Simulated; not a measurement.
# GdTe (rocksalt): other levels of theory at one geometry, part 2 of 2

How much do the gap, the moments and the pressure of GdTe (rocksalt) depend on the Hubbard U? The cell was built by placing the elements on the sites of a structure type; the runs don't test whether it is the stable form.

DFT at several levels, plane waves, PAW. Earlier steps stand in the parts before.

## (3) PBE+U with U = 3 eV on Gd 4f

input.yaml

```yaml
crystal:
  lattice:
    - [0.0, 3.1190158714, 3.1190158714]
    - [3.1190158714, 0.0, 3.1190158714]
    - [6.2380317427, 6.2380317427, 0.0]
  atoms:
    - { symbol: Gd, position: [0.5, 0.5, 0.25], spin: 7.94 }
    - { symbol: Te, position: [0.0, 0.0, 0.0] }
    - { symbol: Gd, position: [0.5, 0.5, 0.75], spin: -7.94 }
    - { symbol: Te, position: [0.0, 0.0, 0.5] }
basis:
  ecutwfc: 420
  ecutrho_ratio: 4
kpoints:
  mp_grid: { grid: [8, 8, 4] }
hamiltonian:
  xc: pbe
  hubbard: { sites: [{ species: Gd, l: f, u_eff: 3.0 }] }
scf:
  occupations: { method: gaussian, width: 0.05 }
  lower_state_search: "off"
output:
  forces: true
  stress: true
  eigenvalues: true
  populations: true
  hubbard: { sites: [{ species: Gd, l: f }] }
  dos: { projected: true, de: 0.02 }
magnetization:
  spin_polarized: true
checkpoint:
  read: start.run
  write: ck
  compress: false
  write_wavefunctions: false
  write_every: 100000
```

start.run holds the state of a PBE+U run on this cell.

Run with:

```bash
> dft run input.yaml --threads 2 --pin off --max-ram 2662MiB --backend cpu --events-out ev --progress --plain --runs-dir out
```

Log:

```text
Warning: checkpoint.read: the saved state's DFT+U term is not this run's: site 0 `u_ev`: saved 6, current 3. As far as this difference goes, the run starts from the state. It converges under its own deck, and can end on the saved state's solution where another lies lower in energy: compare its result with that of a run that reads no state
Warning: RAYON_NUM_THREADS=2 ignored (pool sized by the plan → 2); use --threads N
Gd: projections on atomic orbitals take those of the free atom [Kr 4d10] 4f7 5s2 5p6 5d1 6s2, of charge +0.00 (hamiltonian.pseudopotentials.projection_atoms); the dataset's partial waves leave at most 2.5e-4 of an orbital's norm unspanned inside its sphere
Te: projections on atomic orbitals take those of the free atom [Kr] 4d10 5s2 5p4, of charge +0.00 (hamiltonian.pseudopotentials.projection_atoms); the dataset's partial waves leave at most 7.8e-6 of an orbital's norm unspanned inside its sphere
Engine: dft, aarch64-unknown-linux-gnu
Pseudopotentials: kind: paw
Pseudopotential: Gd, paw, valence charge 18, recommended cutoff 420 eV (normal), Gd.paw
Pseudopotential: Te, paw, valence charge 16, recommended cutoff 420 eV (normal), Te.paw
Functional definition: PBE
  parameter kappa = 0.804
  parameter beta = 0.06672455060314922
  exchange = pbe_x(kappa = kappa, mu = beta*pi^2/3)
  correlation = pbe_c(beta = beta)
Crystal: 4 atoms, lattice volume = 121.370 Å³
Basis set: ecut = 420 eV, 2413 PW (Γ), exchange–correlation on 60×60×120 points (8 copies of the dense FFT grid, shifted against one another)
Bands: 51, of which v1, the nominal top of the filled ones, is band 34 counted from 1 (33 counted from 0)
Symmetry: 12 space group operations
Space group: R-3m (ITA 166), of the structure as read, at distance tolerance 5.0e-5 Å
Magnetic group: BNS 166.102 (UNI 1332), of the structure as read, at distance tolerance 5.0e-5 Å
k-points: 35 of 256
Non-local potential: Gd, projectors of the file, l = 0: 3, l = 1: 2, l = 2: 2, l = 3: 3
Non-local potential: Te, projectors of the file, l = 0: 2, l = 1: 2, l = 2: 2, l = 3: 2
PAW form: soft (Blöchl's): semilocal exchange-correlation on the pseudo side does not see the compensation charge
PAW one-centre angular grid: Gd, 590 points (default); XC on 64 Gauss nodes
PAW one-centre angular grid: Te, 590 points (default); XC on 64 Gauss nodes
Initial density: read from a saved state, or passed on in memory by an earlier SCF of this step, an earlier step, the calling program or the single point that the run made first
Starting moments: Σ|m| = 15.88 μB on 2 of 4 sites; this step starts from the density that it was given
Initial wavefunctions: pseudopotential atomic-orbital guess
Functional: x = pbe(κ = 0.804, μ = 0.2195149727645171), c = pbe(β = 0.06672455060314922)
the translation (0, 0, 0.5) carries every atom to within crystal.symmetry.tolerance of an atom of its element with the starting moment reversed, but both spin channels are solved: the run starts from a saved state that isn't shown to keep it, or this solve from the single point that its walk made first
iter 1 solved again at ethr=1.13e-4 eV; its pass at ethr=3.10e-3 eV (dr2=7.66e-2 eV) is discarded
SCF iter   1: F=—  HF=-32629.619197 eV  |F-HF|=—  |Δ(HF+E_count)|=         —  Δρ=6.09e-3 (↑6.09e-3 ↓6.09e-3)  dr2=7.57e-2  dr2_m=2.18e-2  M=0.000 μB ∫|m|=14.802 μB  β_m=0.30  ethr=1.13e-4  ⟨swp⟩=1.6  Hψ=17717  notcnv=0
preconditioner: auto → Kerker (q_TF=auto, 2.477 Å⁻¹)  [metal: Δε(μ)=0.038 eV  Ē_g=8.104 eV  σ=0.050 eV  W_gap=0.37  n_scr=28 (ndim 8)  ℏωp=19.1 eV  f_vac=0.000  D(μ)=3.41/eV (n_scr^D=28)]
spin=Collinear: Kerker preconditioning applied to the charge; magnetization (m = ρ↑ − ρ↓) channel mixes plain (no charge-response kernel on spin).
SCF iter   2: F=—  HF=-32629.605737 eV  |F-HF|=—  |Δ(HF+E_count)|=   1.35e-2  Δρ=2.76e-3 (↑2.76e-3 ↓2.76e-3)  dr2=8.49e-3  dr2_m=6.37e-3  M=-0.000 μB ∫|m|=14.845 μB  β_m=0.40  ethr=1.11e-4  ⟨swp⟩=3.0  Hψ=6062  notcnv=0
SCF iter   3: F=—  HF=-32629.605337 eV  |F-HF|=—  |Δ(HF+E_count)|=   4.00e-4  Δρ=1.61e-3 (↑1.61e-3 ↓1.61e-3)  dr2=4.50e-3  dr2_m=1.81e-3  M=0.000 μB ∫|m|=14.830 μB  β_m=0.50  ethr=1.25e-5  ⟨swp⟩=2.0  Hψ=4683  notcnv=0  defer=6
SCF iter   4: F=—  HF=-32629.604241 eV  |F-HF|=—  |Δ(HF+E_count)|=   1.10e-3  Δρ=1.54e-4 (↑1.54e-4 ↓1.54e-4)  dr2=1.34e-4  dr2_m=6.04e-6  M=-0.000 μB ∫|m|=14.820 μB  β_m=0.75  ethr=6.62e-6  ⟨swp⟩=2.1  Hψ=5464  notcnv=0  defer=6
SCF iter   5: F=—  HF=-32629.604311 eV  |F-HF|=—  |Δ(HF+E_count)|=   6.99e-5  Δρ=6.91e-5 (↑6.72e-5 ↓6.91e-5)  dr2=1.36e-5  dr2_m=1.18e-6  M=0.000 μB ∫|m|=14.820 μB  β_m=0.88  ethr=1.98e-7  ⟨swp⟩=2.0  Hψ=5456  notcnv=0  defer=6
SCF iter   6: F=—  HF=-32629.604316 eV  |F-HF|=—  |Δ(HF+E_count)|=   5.49e-6  Δρ=1.97e-5 (↑1.53e-5 ↓1.97e-5)  dr2=1.33e-6  dr2_m=1.65e-7  M=-0.000 μB ∫|m|=14.819 μB  β_m=0.94  ethr=2.00e-8  ⟨swp⟩=2.0  Hψ=5441  notcnv=0  defer=16
SCF iter   7: F=—  HF=-32629.604317 eV  |F-HF|=—  |Δ(HF+E_count)|=   4.87e-7  Δρ=1.69e-5 (↑1.69e-5 ↓9.93e-6)  dr2=1.20e-6  dr2_m=3.49e-8  M=0.000 μB ∫|m|=14.818 μB  β_m=0.94  ethr=1.95e-9  ⟨swp⟩=2.0  Hψ=5418  notcnv=0  defer=16
SCF iter   8: F=—  HF=-32629.604317 eV  |F-HF|=—  |Δ(HF+E_count)|=   2.21e-7  Δρ=8.00e-6 (↑4.50e-6 ↓8.00e-6)  dr2=2.78e-7  dr2_m=6.20e-9  M=-0.000 μB ∫|m|=14.818 μB  β_m=0.95  ethr=1.77e-9  ⟨swp⟩=2.0  Hψ=4572  notcnv=0  defer=16
iter 9 met the thresholds in force, and the SCF goes on: an eigenvalue changes by 0.55 meV, over its tolerance of 0.50 meV (output.eigenvalues, Limitations)
SCF iter   9: F=-32629.604317 eV  HF=-32629.604317 eV  |F-HF|=1.56e-8  |Δ(HF+E_count)|=   4.40e-8  Δρ=1.64e-6 (↑1.64e-6 ↓1.57e-6)  dr2=2.00e-8  dr2_m=1.95e-10  M=-0.000 μB ∫|m|=14.818 μB  β_m=0.90  ethr=1.47e-10  ⟨swp⟩=9.8  Hψ=16685  notcnv=0
SCF iter  10: F=-32629.604317 eV  HF=-32629.604317 eV  |F-HF|=2.11e-10  |Δ(HF+E_count)|=   3.99e-9  Δρ=6.07e-7 (↑6.07e-7 ↓4.84e-7)  dr2=1.28e-9  dr2_m=9.65e-11  M=-0.000 μB ∫|m|=14.818 μB  ethr=2.95e-11  ⟨swp⟩=2.0  Hψ=10549  notcnv=0
SCF 1 converged in 10 iterations: F = -32629.604317 eV  dr2 = 1.28e-9
SCF converged after 10 iterations
an eigenvalue changed by more than its tolerance at an iteration that met the thresholds in force, so the SCF went on 1 time: the last check found none over its tolerance
Magnetization: -0.0000 μB (34.0000 up, 34.0000 down)
Absolute magnetization: 14.8213 μB (∫|ρ↑−ρ↓|, with the PAW one-centre terms)
Spin contamination: 7.1907 ħ² per cell (⟨S²⟩ above its minimum at these occupations)
Per-site moments (μB) at R_I (Å): [(7.132264886854534, 1.2865940469456247), (1.583255100611733e-8, 1.2865940469456247), (-7.132266493972449, 1.2865940469456247), (1.5832550941893374e-8, 1.2865940469456247)]
Free energy (F): -32629.604317 eV
Harris-Foulkes:  -32629.604317 eV  (|F-HF|=2.11e-10)
Internal energy: -32629.600165 eV  (E = F + TS)
E sigma→0 (E₀):  -32629.602241 eV
Entropy (-TS):   -0.004151 eV (-1.038 meV/atom)
Fermi energy:    12.908878 eV
--- Per-component energies (eV) ---
  E_band       = -531.769415
  E_kinetic    = 1169.960532
  E_local      = -6503.469411  (includes V_loc(G=0)·N_el)
  E_nonlocal   = -43.122251
  E_hartree    = 3275.775336
  E_xc         = -717.565462
  E_vxc        = -717.665978  (∫ρ·V_xc dr)
  E_hubbard    = 0.269537  (on-site DFT+U / exact-exchange correction)
  E_vhub       = -20.717316  (the Hubbard potential's part of the band-sum identity)
  E_paw        = -22224.073502  (= ΣΔE_a)
  E_vpaw       = -968.306526  (= ΣTr[D̂ρ^β])
  E_aug_tail   = -0.000407  (compensation charges beyond the density's cutoff)
  E_ewald      = -7587.374537
  E_smearing   = -0.004151  (= −TS)
  E_closure    = 0.000000  (closes the sum)
  Σ components = -32629.604317   (vs F -32629.604317, Δ=0.00e0)
--- Forces (eV/Å), atoms counted from 1 ---
  atom   1  Gd    -0.00000000    -0.00000000     0.00000000
  atom   2  Te    -0.00000061    -0.00000061     0.00000061
  atom   3  Gd     0.00000000     0.00000000    -0.00000000
  atom   4  Te     0.00000061     0.00000061    -0.00000061
  max |Σ_I F_I| component: 0.00e0 eV/Å
--- Stress (GPa, compression-positive) ---
       -0.131398      -0.010444       0.010444
       -0.010444      -0.131398       0.010444
        0.010444       0.010444      -0.131398
  P = ⅓ Tr σ = -0.1314 GPa (-1.314 kbar)
--- Band table (eV; the first three rows and the last of 70) ---
  k-point 0 ↑: bands = ["-33.4954", "-30.3501", "-24.8228", "-24.8228", "-24.8223", "-24.8223", "-24.7983", "-24.7983", "-24.7981", "-24.7977", "-24.7975", "-24.7975", "-10.9480", "-10.8770", "-10.8770", "-8.6137", "-8.5494", "-8.5494", "-0.0305", "1.0204", "5.4263", "5.4263", "5.4396", "5.4515", "5.4579", "5.4579", "5.4712", "6.8826", "8.8764", "8.8764", "10.7200", "10.7324", "10.7324", "12.7530", "12.7530", "12.7598", "13.4241", "13.4241", "13.5802", "13.6619", "13.6619", "13.7319", "13.7335", "13.8105", "13.8105", "14.1015", "14.9393", "15.0425", "15.0425", "15.1476", "17.8986"]
  k-point 1 ↑: bands = ["-33.4954", "-30.3500", "-24.8227", "-24.8227", "-24.8223", "-24.8223", "-24.7982", "-24.7982", "-24.7981", "-24.7978", "-24.7976", "-24.7976", "-10.9471", "-10.8770", "-10.8770", "-8.6161", "-8.5494", "-8.5494", "0.1024", "0.8386", "5.4253", "5.4253", "5.4287", "5.4463", "5.4579", "5.4579", "5.4712", "7.3060", "9.0476", "9.0476", "9.8127", "10.2846", "10.2846", "12.7945", "12.9302", "12.9302", "13.5898", "13.5898", "13.6143", "13.6830", "13.6830", "13.7019", "13.7335", "14.1672", "14.3216", "14.3216", "14.5965", "14.5965", "15.0729", "16.2737", "17.2836"]
  k-point 2 ↑: bands = ["-33.4954", "-30.3500", "-24.8226", "-24.8226", "-24.8225", "-24.8225", "-24.7979", "-24.7979", "-24.7979", "-24.7979", "-24.7979", "-24.7979", "-10.9463", "-10.8770", "-10.8770", "-8.6185", "-8.5494", "-8.5494", "0.4428", "0.4514", "5.4176", "5.4243", "5.4243", "5.4455", "5.4578", "5.4578", "5.4712", "8.2621", "8.5402", "9.4332", "9.4332", "9.6904", "9.6904", "12.7659", "13.1413", "13.1413", "13.6017", "13.6191", "13.6191", "13.6988", "13.7336", "13.7911", "13.7911", "13.9101", "14.0643", "14.0643", "15.5583", "15.5583", "15.9489", "15.9489", "16.5110"]
  k-point 34 ↓: bands = ["-33.4927", "-30.3464", "-24.8224", "-24.8224", "-24.8214", "-24.8209", "-24.7978", "-24.7977", "-24.7976", "-24.7976", "-24.7969", "-24.7969", "-10.9554", "-10.9285", "-10.9165", "-8.6638", "-8.6232", "-8.5681", "0.8690", "0.8843", "5.4356", "5.4417", "5.4467", "5.4564", "5.4582", "5.4600", "5.4634", "7.7997", "7.8622", "8.6991", "8.7521", "8.9586", "8.9731", "13.3286", "13.4768", "13.4845", "13.5355", "13.6312", "13.6578", "13.7262", "13.8952", "14.0474", "14.0834", "14.4958", "14.8011", "15.1476", "15.6088", "15.6431", "16.2162", "16.7544", "18.1115"]
Occupation matrices written to <dir>
--- Löwdin populations: 4 sites ---
  site symbol       q [e]    m [muB]
     0     Gd     17.8642     7.3957
     1     Te     16.0640     0.0000
     2     Gd     17.8642    -7.3957
     3     Te     16.0640     0.0000
  spilling = 0.002111 (of n_electrons = 68.000000)
--- Occupation matrices: 2 shells (run DFT+U table (all-electron-ortho-atomic); ε = 3.71e-4) ---
  Gd0 f_4F: site group Oh (m-3m); on the run's cell D3d (-3m)
  Gd0 f_4F up     Tr n = 6.9972  λ = 0.999 0.999 0.999 1.000 1.000 1.000 1.000  [7× z3 0.14 (T1u 0.43) T1u(0.43)/Eu(0.57)]
  Gd0 f_4F dn     Tr n = 0.0883  λ = 0.006 0.008 0.010 0.010 0.017 0.017 0.021  [xyz 1.00 (A2u 1.00) A2u(1.00)/A2u(1.00) | z(x2-y2) 0.33 (T2u 1.00) T2u(1.00)/A1u(1.00) | 2× z(x2-y2) 0.29 (T2u 0.88) T2u(0.88)/Eu(1.00) | 2× z3 0.29 (T1u 0.88) T1u(0.88)/Eu(1.00) | z3 0.33 (T1u 1.00) T1u(1.00)/A2u(1.00)]
  Gd2 f_4F: site group Oh (m-3m); on the run's cell D3d (-3m)
  Gd2 f_4F up     Tr n = 0.0883  λ = 0.006 0.008 0.010 0.010 0.017 0.017 0.021  [xyz 1.00 (A2u 1.00) A2u(1.00)/A2u(1.00) | z(x2-y2) 0.33 (T2u 1.00) T2u(1.00)/A1u(1.00) | 2× z(x2-y2) 0.29 (T2u 0.88) T2u(0.88)/Eu(1.00) | 2× z3 0.29 (T1u 0.88) T1u(0.88)/Eu(1.00) | z3 0.33 (T1u 1.00) T1u(1.00)/A2u(1.00)]
  Gd2 f_4F dn     Tr n = 6.9972  λ = 0.999 0.999 0.999 1.000 1.000 1.000 1.000  [7× z3 0.14 (T1u 0.43) T1u(0.43)/Eu(0.57)]
  Tr n, λ and their labels are of the run-group-symmetrised matrices; stabiliser: 24 of 48 elements of G0×{1,Θ} (closed), max defect 9.4e-7 at τ = 7.9e-5
```

It took 27 s on 2 threads of Arm Neoverse V1, shared host; peak memory 0.75 GiB.

Read off: volume 30.343 Å³/atom, pressure -0.13 GPa, a metal on this mesh, moments in the atoms' spheres Gd 7.13, -7.13 μB.

States per cell in windows of 1 eV (zero at the Fermi level), total and by projection:

```tsv
from	to	up	down	Gd 5d	Gd 4f	Te 5p
-7	-6	0.00	0.00	0.00	0.00	0.00
-6	-5	0.98	0.98	0.37	0.01	1.22
-5	-4	1.69	1.69	0.61	0.01	2.46
-4	-3	3.04	3.04	1.52	0.05	4.37
-3	-2	0.28	0.28	0.10	0.01	0.45
-2	-1	0.10	0.10	0.18	0.00	0.01
-1	0	0.83	0.83	1.29	0.13	0.13
0	1	7.42	7.42	2.07	12.23	0.15
1	2	3.54	3.54	4.48	1.34	0.31
2	3	2.93	2.93	3.89	0.13	0.54
```

Below -7 eV the file holds 14.0 more states, down to its end at -10 eV.

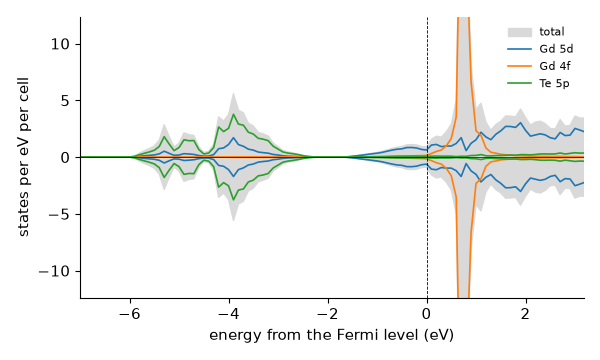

Total and projected density of states, spin up above the axis and spin down below, in bins of 0.1 eV; the range shown is -7 to 3.17164 eV. The tallest peak, 30 states per eV at 0.7 eV, runs off the scale.

The projection uses the shells of the potentials' files: it has no valence p orbitals on Gd, so such weight is missing from the shares.

The shells' filling, with natural orbitals sorted by occupation:

```tsv
shell	channel	electrons	over 0.8	0.2 to 0.8	under 0.2
Gd 4f (atom 1)	up	7.00	7	0	0
Gd 4f (atom 1)	down	0.09	0	0	7
Gd 4f (atom 3)	up	0.09	0	0	7
Gd 4f (atom 3)	down	7.00	7	0	0
```

## (4) All levels side by side

The summary covers parts 1 to 2.

| level | mesh | gap on the mesh (eV) | pressure (GPa) | largest spin moment (μB) | time |
| --- | --- | --- | --- | --- | --- |
| PBE+U with U = 3 eV on Gd 4f | 8×8×4 | metal | -0.1 | 7.13 | 27 s* |
| PBE+U with U = 5 eV on Gd 4f | 8×8×4 | metal | -0.1 | 7.20 | 19 s* |
| PBE+U with U = 6 eV on Gd 4f | 8×8×4 | metal | 0.0 | 7.22 | 96 s* |

Times are on 2 threads of Arm Neoverse V1, shared host; some runs start from a saved state, which makes them quicker. * Includes bands or densities of states.

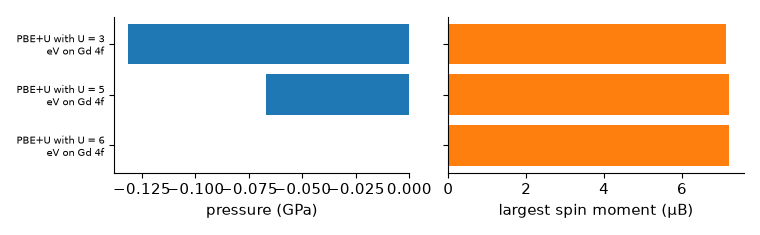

The levels compared at the fixed cell.

The pressure runs from -0.1 GPa (PBE+U with U = 3 eV on Gd 4f) to 0.0 GPa (PBE+U with U = 6 eV on Gd 4f); a negative pressure means that level wants a smaller cell, a positive one a larger cell. Every level gives a metal. Runs that start from the base's state can stay on it, so another U may have a lower state that wasn't reached. No level here includes spin–orbit coupling. Total energies of different levels have different zeros and can't be compared.
